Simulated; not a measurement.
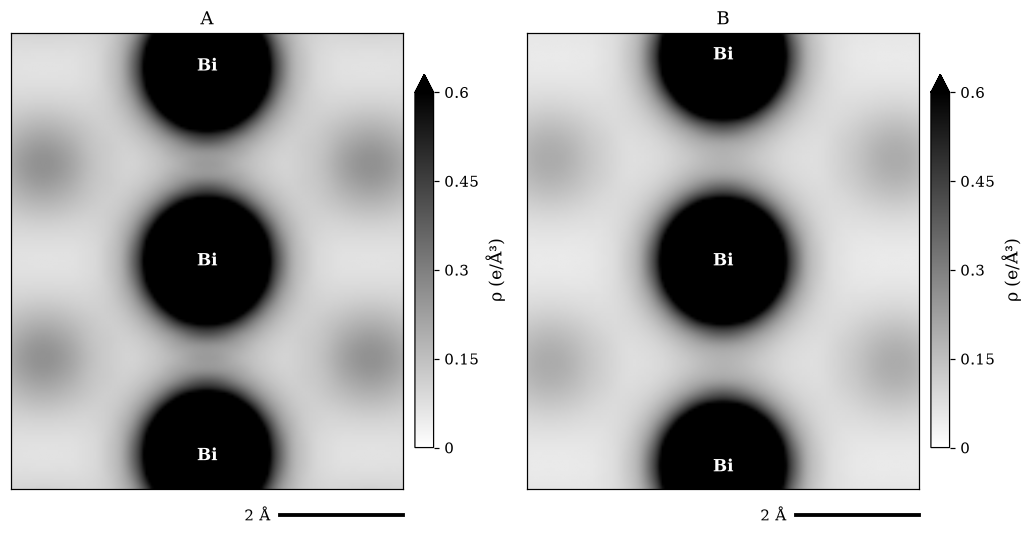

Bi. The valence charge density (pseudo) of two cells that differ in size, on the (010) plane of each (indices in the axes of the calculation cell), at one length scale and on one colour scale: B has 30.9 Å³ an atom and A 26.1.

Level of theory: DFT, LDA (PW92), plane waves (420 eV) with PAW, scalar-relativistic.

The density is the valence pseudo-density of a PAW calculation; it isn't the true density close to the nuclei.

> What does the compression do to the bonding and the properties?

From the larger cell to the smaller, one Bi–Bi contact goes from 3.34 to 3.16 Å, and the density at its midpoint from 0.18 to 0.24 e/Å³; the pressure goes from −2.3 to 11 GPa.

Time and hardware: of two timed runs behind this, the shorter took 3.4 s of wall time and the longer 3.9 s, on 2 threads of Intel Xeon Platinum 8488C (Sapphire Rapids). Shared hosts; development build.
